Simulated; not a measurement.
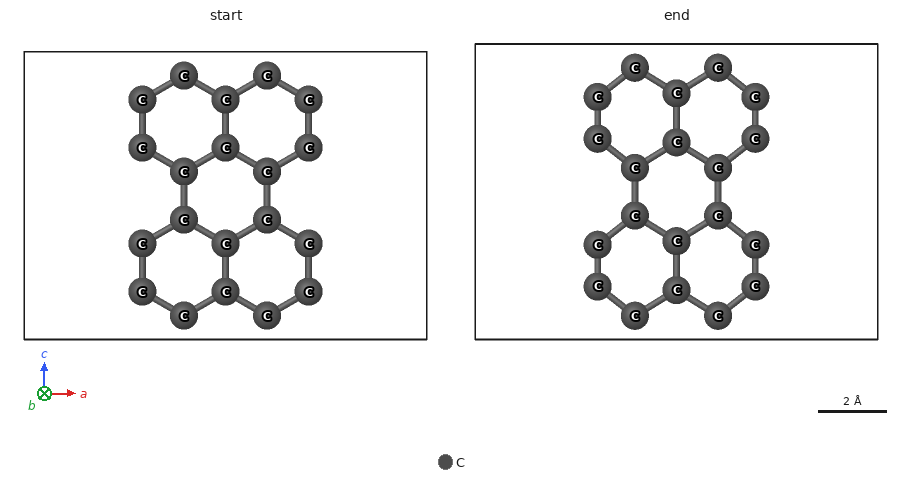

The structure of a wire of composition C before (left) and after (right) a relaxation, at one scale.

Style: ball-and-stick. Shown: the 2 repeat of the cell, with the vacuum cut short, along the b axis.

Case: armchair ribbon, 5 formula units a period.

Theory: DFT PBE, scalar-relativistic, plane waves, PAW. Settings: plane-wave cutoff 420 eV; k-point mesh 1 × 1 × 13; occupations gaussian; smearing width 0.05 eV; no spin polarisation; cell relaxed at fixed a, b, alpha, beta, gamma; force threshold 0.02 eV/Å; at most 45 steps.

**Describe what moved and what it gained.**

The largest moves relative to the structure's centre, 0.17 Å, are those of C atoms. Along the periodic axis the drawn cell goes c 8.544 → 8.771 Å (+2.7 %). Among the contacts that change: C–C 1.424 → 1.238 Å, C–C 1.424 → 1.451 Å, C–C 1.424 → 1.405 Å. Bond angles that change, for instance: C–C–C 120.0° → 110.2°, C–C–C 120.0° → 128.2°, C–C–C 120.0° → 116.7°. The energy falls by 2.007 eV per cell of the calculation in 5 accepted moves (8 points after the start). Largest force component: 6.9 eV/Å at the start, 0.013 eV/Å at the end. The line search rejected the trial step at point 2 of the run, counted from 0. At 2 points the geometry stayed and the basis and grid were re-selected for the new cell (energy shift of 9.5 meV per cell of the calculation at most each time). The run took 17 s on 4 threads of Intel(R) Xeon(R) 6975P-C (Granite Rapids), with other jobs on the host, peak memory 0.95 GiB.
